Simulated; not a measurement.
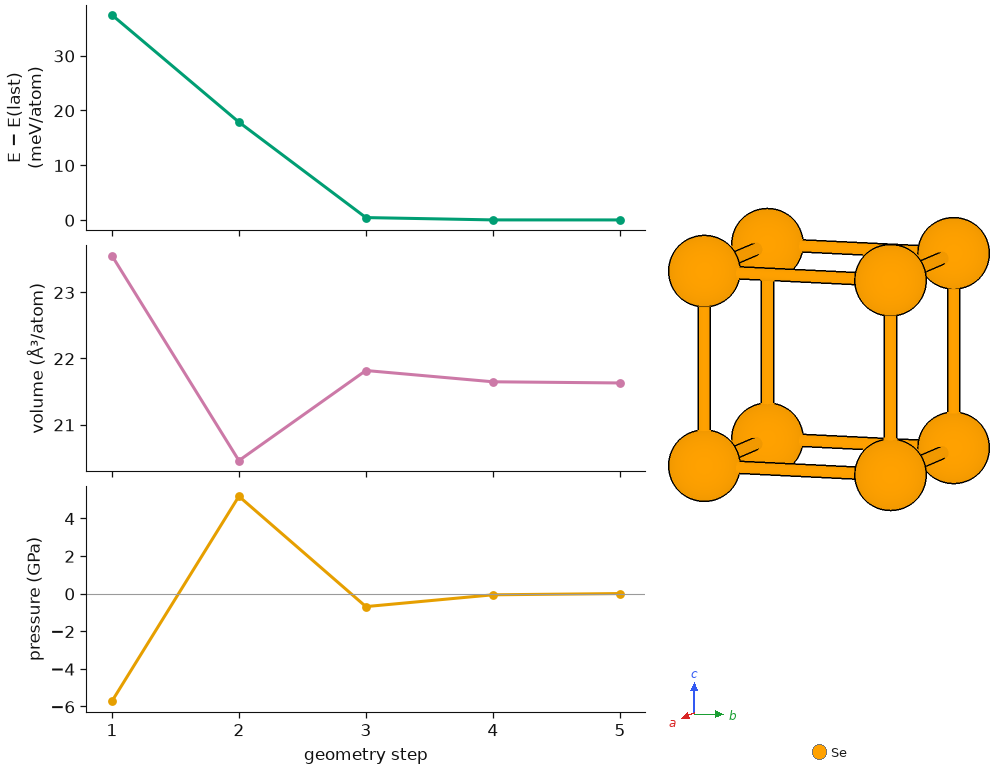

Beside the plot: the structure at the start.

History of a geometry optimisation. Atoms and cell relax. A closing SCF on a freshly chosen basis isn't drawn.

The run: Se (Pm-3m, 1 atom in the cell), by the program, DFT, PBEsol, plane waves (420 eV) with PAW, scalar-relativistic; 11×11×11 k-mesh, Fermi–Dirac smearing of 0.1 eV.

Q: How did the optimisation end?

A: The optimisation met its thresholds at geometry 5, counting the start as the first. The energy fell by about 37 meV/atom from the first step to the last. All forces vanish by symmetry, so only the cell moves.

Q: Was the starting cell too large or too small?

A: The volume shrinks from 23.6 to 21.6 Å³ per atom (−8 %), overshooting to 20.5 at step 2, as the pressure goes from −5.7 GPa to about 0 GPa. The start was expanded.

Cost: the PBEsol relaxation behind this took 1.9 s (wall time) on 2 threads of AMD EPYC 7R13 (Zen 3). The host was shared, and the program was a development build.
